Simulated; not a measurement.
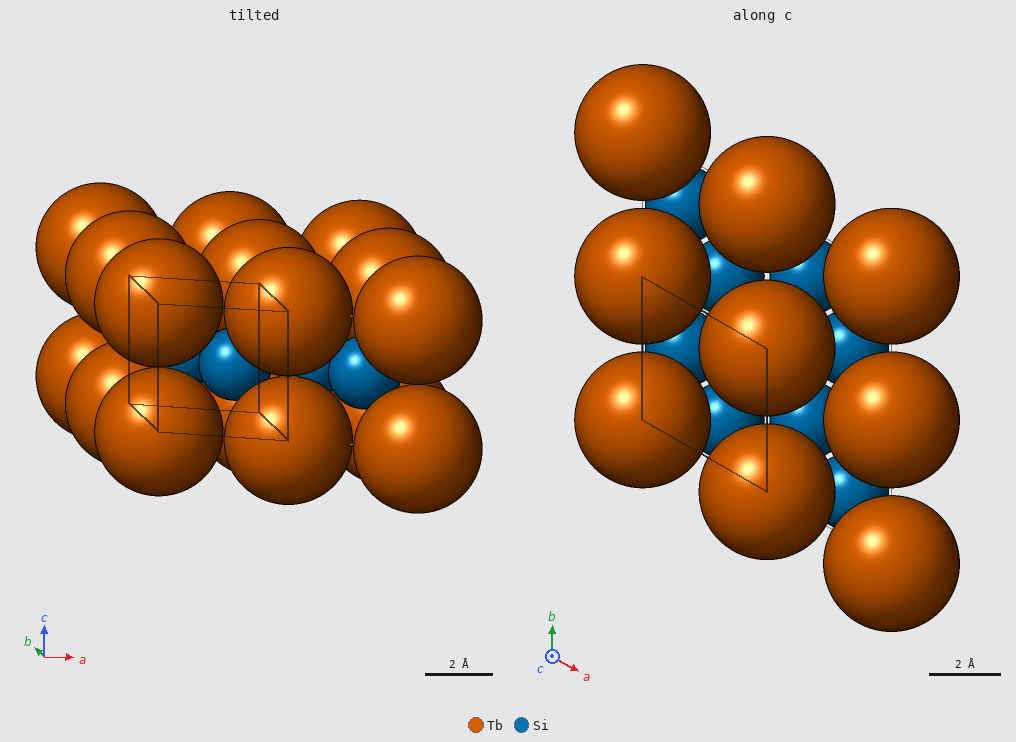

An orthographic space-filling view of the structure, slightly off an axis and along the c axis. A block of 2×2×1 cells is shown, with one conventional unit cell in solid outline. Cell: a = 4.073 Å, b = 4.073 Å, c = 3.944 Å, α = 90.00°, β = 90.00°, γ = 120.00°.

The stoichiometry is TbSi2. Space group P6/mmm (No. 191), lattice primitive hexagonal. In terms of structure types, this is AlB₂ type. Cell content 1 Tb, 2 Si; Z = 1. Each Tb atom is coordinated by twelve Si at about 3.1 Å. Each Si atom is coordinated by six Tb and three Si (about 3.1 Å to Tb, 2.4 Å to Si).

Its origin is a structure type known for this compound. Earlier steps of the study may have refined or changed the cell and positions. It was set up as input for a calculation with the program.

Run time: the PBE single point behind this (6 atoms in its input) was stopped at its time limit after 4.8 min of wall time on 2 threads of Arm Neoverse V1, with a peak memory of 1.7 GiB. The host was shared with other jobs. The program was a development build.
